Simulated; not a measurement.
Geometry relaxation of Mo₃Si (part 2 of 2)

Mo₃Si (P4₂/mmc, 8 atoms in the cell); DFT, PBE, plane-wave PAW, default files, scalar-relativistic, frozen cores, no spin polarisation; cutoff 420 eV, 10×10×10 k-mesh, Fermi–Dirac smearing of 0.05 eV. It belongs to a series of runs on one base structure; here: z stretched by +2 %, ions relaxed.

Output, continued
```
  k-point 125: bands = ["-41.7981", "-41.7981", "-41.7952", "-41.7952", "-41.7808", "-41.7808", "-16.1653", "-16.1653", "-16.1581", "-16.1581", "-16.1537", "-16.1537", "-16.1327", "-16.1327", "-15.8088", "-15.8088", "-15.7843", "-15.7843", "-15.7841", "-15.7841", "-15.7380", "-15.7380", "-15.7083", "-15.7083", "10.7078", "10.7078", "14.5083", "14.5083", "14.5448", "14.5448", "14.5633", "14.5633", "16.1701", "16.1701", "16.1980", "16.1980", "16.2140", "16.2140", "17.5352", "17.5352", "17.5768", "17.5768", "17.9328", "17.9328", "18.0810", "18.0810", "18.1274", "18.1274", "20.4202", "20.4202", "20.4749", "20.4749", "20.5051", "20.5051", "21.3613", "21.3613"]
--- Relaxed structure (2 steps of the walk, 2 accepted, 0 SCFs on fresh bases) ---
  F+E_penalty+E_count = -31010.27874780 eV   max|allowed force component| = 4.428e-3 eV/Å
  atoms:
    - { symbol: Si, position: [5.539557390586056e-21, 5.539557390586063e-21, 0.0] }
    - { symbol: Si, position: [0.5, 0.5, 0.5] }
    - { symbol: Mo, position: [0.2501833928853406, 5.5395573905860646e-21, 0.5] }
    - { symbol: Mo, position: [0.5, 0.7501833928853405, 0.0] }
    - { symbol: Mo, position: [0.7498166071146595, 5.539557390586062e-21, 0.5] }
    - { symbol: Mo, position: [0.5, 0.24981660711465944, 0.0] }
    - { symbol: Mo, position: [5.539557390586054e-21, 0.5, 0.75] }
    - { symbol: Mo, position: [5.539557390586054e-21, 0.5, 0.25] }
--- Löwdin populations: 8 sites ---
  site symbol       q [e]
     0     Si      4.1064
     1     Si      4.1064
     2     Mo     13.8710
     3     Mo     13.8710
     4     Mo     13.8710
     5     Mo     13.8710
     6     Mo     13.8735
     7     Mo     13.8735
  spilling = 0.006045 (of n_electrons = 92.000000)
```

File populations.tsv
```
# site	symbol	l	j	q
# orbitals = lowdin
# n_electrons = 92.000000
# spilling = 0.006045
0	Si	0_3S	-	1.171851
0	Si	1_3P	-	2.934539
1	Si	0_3S	-	1.171851
1	Si	1_3P	-	2.934539
2	Mo	0_4S	-	1.939590
2	Mo	0_5S	-	0.574139
2	Mo	1_4P	-	5.980675
2	Mo	2_4D	-	5.376616
3	Mo	0_4S	-	1.939590
3	Mo	0_5S	-	0.574139
3	Mo	1_4P	-	5.980675
3	Mo	2_4D	-	5.376616
4	Mo	0_4S	-	1.939590
4	Mo	0_5S	-	0.574139
4	Mo	1_4P	-	5.980675
4	Mo	2_4D	-	5.376616
5	Mo	0_4S	-	1.939590
5	Mo	0_5S	-	0.574139
5	Mo	1_4P	-	5.980675
5	Mo	2_4D	-	5.376616
6	Mo	0_4S	-	1.941153
6	Mo	0_5S	-	0.570689
6	Mo	1_4P	-	5.982839
6	Mo	2_4D	-	5.378823
7	Mo	0_4S	-	1.941153
7	Mo	0_5S	-	0.570689
7	Mo	1_4P	-	5.982839
7	Mo	2_4D	-	5.378823
```

File rho_z.tsv
```
# z_ang	rho[e/angstrom^3]
# format = dft-planar-average/11
# lattice	4.893000000	0.000000000	0.000000000
# lattice	0.000000000	4.893000000	0.000000000
# lattice	0.000000000	0.000000000	4.990860000
# sites	8
# site	14	0.000000000	0.000000000	0.000000000
# site	14	2.446500000	2.446500000	2.495430000
# site	42	1.224147341	0.000000000	2.495430000
# site	42	2.446500000	3.670647341	0.000000000
# site	42	3.668852659	0.000000000	2.495430000
# site	42	2.446500000	1.222352659	0.000000000
# site	42	0.000000000	2.446500000	3.743145000
# site	42	0.000000000	2.446500000	1.247715000
0.000000	1.093485e0
0.138635	1.063179e0
0.277270	9.725814e-1
0.415905	8.379770e-1
0.554540	7.039152e-1
0.693175	6.179120e-1
0.831810	5.966033e-1
0.970445	6.179654e-1
1.109080	6.449286e-1
1.247715	6.554759e-1
1.386350	6.449286e-1
1.524985	6.179654e-1
1.663620	5.966033e-1
1.802255	6.179120e-1
1.940890	7.039152e-1
2.079525	8.379770e-1
2.218160	9.725814e-1
2.356795	1.063179e0
2.495430	1.093485e0
2.634065	1.063179e0
2.772700	9.725814e-1
2.911335	8.379770e-1
3.049970	7.039152e-1
3.188605	6.179120e-1
3.327240	5.966033e-1
3.465875	6.179654e-1
3.604510	6.449286e-1
3.743145	6.554759e-1
3.881780	6.449286e-1
4.020415	6.179654e-1
4.159050	5.966033e-1
4.297685	6.179120e-1
4.436320	7.039152e-1
4.574955	8.379770e-1
4.713590	9.725814e-1
4.852225	1.063179e0
```

File v_z.tsv
```
# z_ang	v_es[eV]	v_tot[eV]
# format = dft-planar-average/11
# xc	pbe
# density_cutoff_ev	1680
# datasets	Si=:simpson_from_first_knot:soft	Mo=:simpson_from_first_knot:soft
# lattice	4.893000000	0.000000000	0.000000000
# lattice	0.000000000	4.893000000	0.000000000
# lattice	0.000000000	0.000000000	4.990860000
# sites	8
# site	14	0.000000000	0.000000000	0.000000000
# site	14	2.446500000	2.446500000	2.495430000
# site	42	1.224147341	0.000000000	2.495430000
# site	42	2.446500000	3.670647341	0.000000000
# site	42	3.668852659	0.000000000	2.495430000
# site	42	2.446500000	1.222352659	0.000000000
# site	42	0.000000000	2.446500000	3.743145000
# site	42	0.000000000	2.446500000	1.247715000
0.000000	2.876336e-1	-1.406732e1
0.138635	8.199719e-1	-1.341509e1
0.277270	2.283927e0	-1.162064e1
0.415905	4.356955e0	-9.065054e0
0.554540	6.666434e0	-6.221598e0
0.693175	8.828969e0	-3.614861e0
0.831810	1.045081e1	-1.675081e0
0.970445	1.137122e1	-5.593789e-1
1.109080	1.175888e1	-1.239446e-1
1.247715	1.185003e1	-4.456366e-2
1.386350	1.175888e1	-1.239446e-1
1.524985	1.137122e1	-5.593789e-1
1.663620	1.045081e1	-1.675081e0
1.802255	8.828969e0	-3.614861e0
1.940890	6.666434e0	-6.221598e0
2.079525	4.356955e0	-9.065054e0
2.218160	2.283927e0	-1.162064e1
2.356795	8.199719e-1	-1.341509e1
2.495430	2.876336e-1	-1.406732e1
2.634065	8.199719e-1	-1.341509e1
2.772700	2.283927e0	-1.162064e1
2.911335	4.356955e0	-9.065054e0
3.049970	6.666434e0	-6.221598e0
3.188605	8.828969e0	-3.614861e0
3.327240	1.045081e1	-1.675081e0
3.465875	1.137122e1	-5.593789e-1
3.604510	1.175888e1	-1.239446e-1
3.743145	1.185003e1	-4.456366e-2
3.881780	1.175888e1	-1.239446e-1
4.020415	1.137122e1	-5.593789e-1
4.159050	1.045081e1	-1.675081e0
4.297685	8.828969e0	-3.614861e0
4.436320	6.666434e0	-6.221598e0
4.574955	4.356955e0	-9.065054e0
4.713590	2.283927e0	-1.162064e1
4.852225	8.199719e-1	-1.341509e1
```

Trajectory as extended XYZ (Å, eV, eV/Å), 2 frames, from step=1 to step=2
```
8
Lattice="4.8930 0.0000 0.0000 0.0000 4.8930 0.0000 0.0000 0.0000 4.9909" Properties=species:S:1:pos:R:3:forces:R:3 step=1 energy=-31010.27869
Si    0.0000    0.0000    0.0000    0.0000   0.0000   0.0000
Si    2.4465    2.4465    2.4954    0.0000   0.0000   0.0000
Mo    1.2232    0.0000    2.4954    0.0293   0.0000   0.0000
Mo    2.4465    3.6698    0.0000    0.0000   0.0293   0.0000
Mo    3.6698    0.0000    2.4954   -0.0293   0.0000   0.0000
Mo    2.4465    1.2232    0.0000    0.0000  -0.0293   0.0000
Mo    0.0000    2.4465    3.7431    0.0000   0.0000   0.0000
Mo    0.0000    2.4465    1.2477    0.0000   0.0000   0.0000
8
Lattice="4.8930 0.0000 0.0000 0.0000 4.8930 0.0000 0.0000 0.0000 4.9909" Properties=species:S:1:pos:R:3:forces:R:3 step=2 energy=-31010.27875
Si    0.0000    0.0000    0.0000    0.0000   0.0000   0.0000
Si    2.4465    2.4465    2.4954    0.0000   0.0000   0.0000
Mo    1.2241    0.0000    2.4954    0.0044   0.0000   0.0000
Mo    2.4465    3.6706    0.0000    0.0000   0.0044   0.0000
Mo    3.6689    0.0000    2.4954   -0.0044   0.0000   0.0000
Mo    2.4465    1.2224    0.0000    0.0000  -0.0044   0.0000
Mo    0.0000    2.4465    3.7431    0.0000   0.0000   0.0000
Mo    0.0000    2.4465    1.2477    0.0000   0.0000   0.0000
```

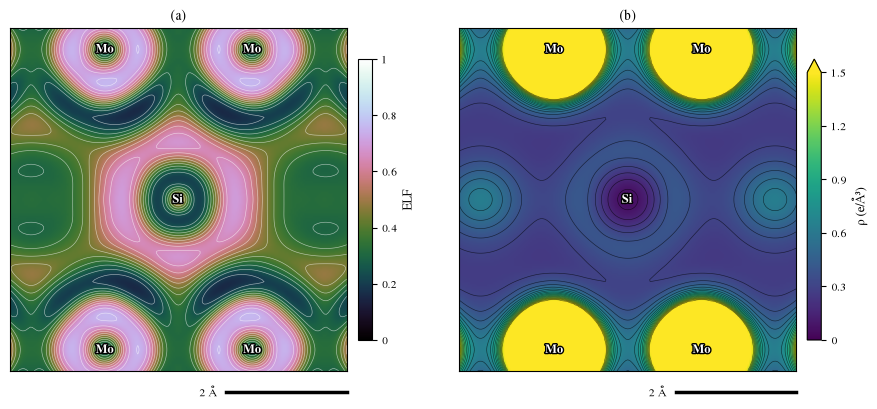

Figure 1. (a) electron localisation function; (b) valence pseudo-density on the (100) plane of the conventional cell. The section cuts through Si and Mo sites. Mo–Mo (2.45 Å): ρ at the midpoint is about 0.63 e/Å³; the ELF is about 0.30 at the midpoint; no shared electron pair. Si–Mo (2.78 Å): ρ is about 0.29 e/Å³ halfway; the ELF peaks at about 0.65 in the valence shell of Si, 0.9 Å from its nucleus, and drops to about 0.15 between the two atoms. Away from the nuclei the density in this plane falls to 0.25 e/Å³ at its lowest. The strong features right at Mo lie inside the PAW spheres (semicore, d or f shells) and say nothing about bonding. The fields are those of the smooth PAW valence density.

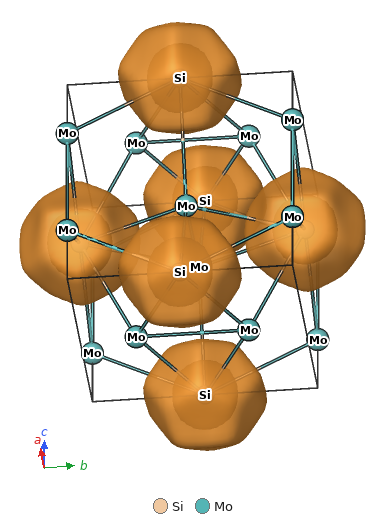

Figure 2. Isosurface of the ELF at 0.55 (orange), seen at an oblique angle. Only the valence region is drawn (cores and ρ < 0.01 e/Å³ removed). Sticks mark near contacts. The outline is the cell set on symmetry axes. Values along some short contacts: Mo–Mo (2.44 Å): the ELF is about 0.30 at the midpoint; no localised pair between them. Si–Mo (2.73 Å): the ELF is about 0.30 at the midpoint.

This output came from the following input.

Input file
```yaml
crystal:
  lattice:
    - [4.893, 0.0, 0.0]
    - [0.0, 4.893, 0.0]
    - [0.0, 0.0, 4.99086]
  atoms:
    - { symbol: Si, position: [0.0, 0.0, 0.0] }
    - { symbol: Si, position: [0.5, 0.5, 0.5] }
    - { symbol: Mo, position: [0.25, 0.0, 0.5] }
    - { symbol: Mo, position: [0.5, 0.75, 0.0] }
    - { symbol: Mo, position: [0.75, 0.0, 0.5] }
    - { symbol: Mo, position: [0.5, 0.25, 0.0] }
    - { symbol: Mo, position: [0.0, 0.5, 0.75] }
    - { symbol: Mo, position: [0.0, 0.5, 0.25] }
kpoints:
  mp_grid: { grid: [10, 10, 10] }
scf:
  occupations: { method: fermi_dirac, width: 0.05 }
hamiltonian:
  xc: pbe
  pseudopotentials: { kind: paw, frozen_core: stored }
output:
  forces: true
  stress: true
  populations: true
  efg: { quadrupole_moments_barn: { Mo: -0.022 } }
  write_density: true
  write_potential: true
  elf: true
  volumetric_format: npy
relax:
  f_tol: 0.02
  max_steps: 60
```

Command:
```bash
dft run input.yaml --threads 1 --pin off --max-ram 3072MiB --backend cpu --events-out ev --progress --plain --runs-dir out
```

Summary

| quantity | value |
| --- | --- |
| outcome | converged |
| space group (tolerance 0.01 Å) | P4₂/mmc (131) |
| electrons treated | 92 |
| free energy | −31010.2787 eV |
| Fermi energy | 19.246 eV |
| pressure | −2.75 GPa |
| final volume | 119.49 Å³ |
| field gradient V_zz (10²¹ V/m²) | Si 0.56, Si 0.56, Mo 3.23, Mo 3.23, Mo 3.23, Mo 3.23, Mo 2.30, Mo 2.30 |
| largest force (length of the vector) at the end, held atoms and coordinates included | 0.004 eV/Å |
| final cell | a = 4.893 Å, b = 4.893 Å, c = 4.991 Å, α = 90.00°, β = 90.00°, γ = 90.00° |
| hardware | 1 thread of Intel Xeon @ 2.50GHz (Skylake/Cascade Lake), 189 GiB of memory available, shared host |
| wall time | 3.5 min |
| peak memory | 0.96 GiB |

Notes

Warnings of the run: the field gradients leave out spin–orbit coupling; the SCF threshold is looser than advised for the printed stress.
